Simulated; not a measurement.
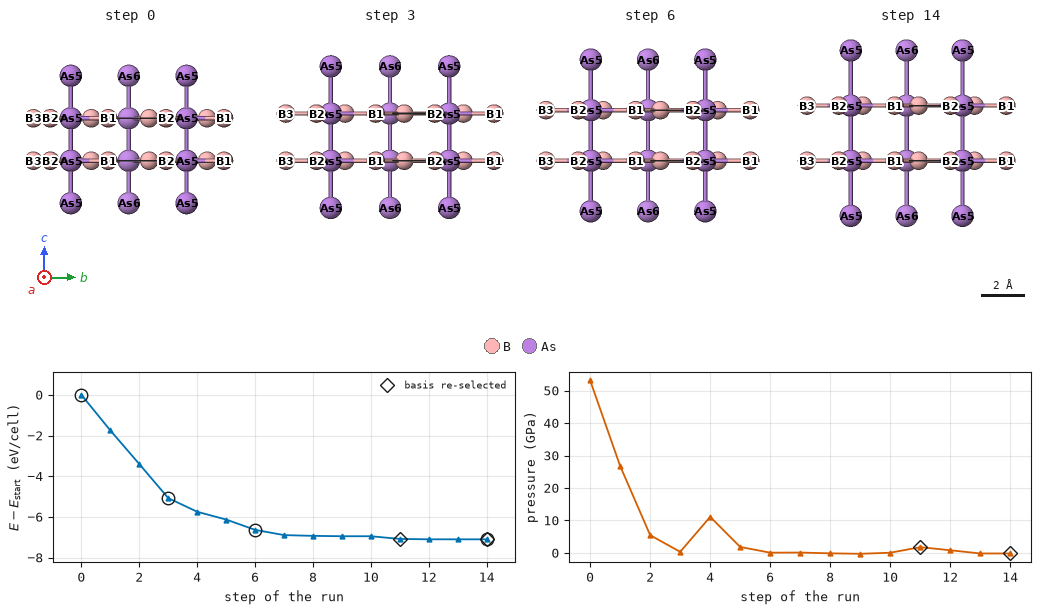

Frames of a relaxation of solid B₂As (a generated structure, set up in P4/mbm) (coarse preliminary run), marked on the history of the run. The picture is a ball-and-stick view of the cell of the calculation, seen along the a axis.

Method: DFT PBE, scalar-relativistic, plane waves, PAW. Set-up: plane-wave cutoff 420 eV; k-point mesh 4 × 4 × 8; occupations gaussian; smearing width 0.1 eV; no spin polarisation; cell and atoms relaxed; force threshold 0.04 eV/Å; at most 70 steps.

Describe the path.

Answer. The largest moves relative to the cell, 0.52 Å, are those of B atoms. As stays in place. The drawn cell changes as follows: a = b 5.495 → 5.300 Å (−3.5 %), c 2.015 → 2.615 Å (+29.8 %); the volume changes by +20.8 %. Among the contacts that change: B–B 2.748 → 1.615 Å, As–As 2.015 → 2.615 Å, B–B 2.015 → 2.615 Å, As–B 2.024 → 2.156 Å. New near contacts form: B–B (2.75 → 1.61 Å). Bond angles that change, for instance: As–B–As 147.4° → 120.7°. The space group stays P4/mbm (No. 127). Over 12 accepted moves (14 points after the start) the energy falls by 7.104 eV per cell of the calculation. The largest force component goes from 1.1 to 0.012 eV/Å. The pressure goes from 53.14 to −0.17 GPa. The SCF was repeated twice at an unchanged geometry on a basis and grid sized afresh for the cell, which shifted the energy by 0.133 eV per cell of the calculation at most. Cost: 29 s on 1 thread of Intel(R) Xeon(R) 6975P-C (Granite Rapids), with other jobs on the host, peak memory 0.42 GiB. Energy changes below include the shifts from bases selected anew. From step 0 to 3: B atoms move most (0.45 Å), volume +16.2 %, energy −5.076 eV per cell of the calculation. From step 3 to 6: B atoms move most (0.09 Å), volume +0.2 %, energy −1.561 eV per cell of the calculation. From step 6 to 14: volume +3.7 %, energy −0.467 eV per cell of the calculation.

```json
{"step": "0", "E − E(0), meV/atom": "0.00", "largest force component, eV/Å": "1.1287", "pressure, GPa": "53.14", "volume, Å³/atom": "10.138", "note": ""}
{"step": "1", "E − E(0), meV/atom": "-291.54", "largest force component, eV/Å": "1.0146", "pressure, GPa": "26.75", "volume, Å³/atom": "11.005", "note": ""}
{"step": "2", "E − E(0), meV/atom": "-567.00", "largest force component, eV/Å": "0.9981", "pressure, GPa": "5.47", "volume, Å³/atom": "11.744", "note": ""}
{"step": "3", "E − E(0), meV/atom": "-846.06", "largest force component, eV/Å": "1.4874", "pressure, GPa": "0.34", "volume, Å³/atom": "11.777", "note": ""}
{"step": "4", "E − E(0), meV/atom": "-958.03", "largest force component, eV/Å": "2.6841", "pressure, GPa": "11.11", "volume, Å³/atom": "11.624", "note": ""}
{"step": "5", "E − E(0), meV/atom": "-1021.67", "largest force component, eV/Å": "0.8772", "pressure, GPa": "1.85", "volume, Å³/atom": "11.628", "note": ""}
{"step": "6", "E − E(0), meV/atom": "-1106.22", "largest force component, eV/Å": "0.3644", "pressure, GPa": "0.08", "volume, Å³/atom": "11.805", "note": ""}
{"step": "7", "E − E(0), meV/atom": "-1149.21", "largest force component, eV/Å": "0.2216", "pressure, GPa": "0.11", "volume, Å³/atom": "11.861", "note": ""}
{"step": "8", "E − E(0), meV/atom": "-1155.43", "largest force component, eV/Å": "0.1588", "pressure, GPa": "-0.12", "volume, Å³/atom": "12.018", "note": ""}
{"step": "9", "E − E(0), meV/atom": "-1158.44", "largest force component, eV/Å": "0.0039", "pressure, GPa": "-0.27", "volume, Å³/atom": "12.003", "note": ""}
{"step": "10", "E − E(0), meV/atom": "-1158.56", "largest force component, eV/Å": "0.0034", "pressure, GPa": "0.06", "volume, Å³/atom": "11.982", "note": ""}
{"step": "11", "E − E(0), meV/atom": "-1180.65", "largest force component, eV/Å": "0.0011", "pressure, GPa": "1.78", "volume, Å³/atom": "11.982", "note": "same geometry, new basis"}
{"step": "12", "E − E(0), meV/atom": "-1183.60", "largest force component, eV/Å": "0.0291", "pressure, GPa": "0.83", "volume, Å³/atom": "12.138", "note": ""}
{"step": "13", "E − E(0), meV/atom": "-1183.79", "largest force component, eV/Å": "0.0115", "pressure, GPa": "-0.16", "volume, Å³/atom": "12.243", "note": ""}
{"step": "14", "E − E(0), meV/atom": "-1184.01", "largest force component, eV/Å": "0.0116", "pressure, GPa": "-0.17", "volume, Å³/atom": "12.243", "note": "same geometry, new basis"}
```

Limits of the set-up: the k-point mesh may be coarse for a cell with partly filled bands.
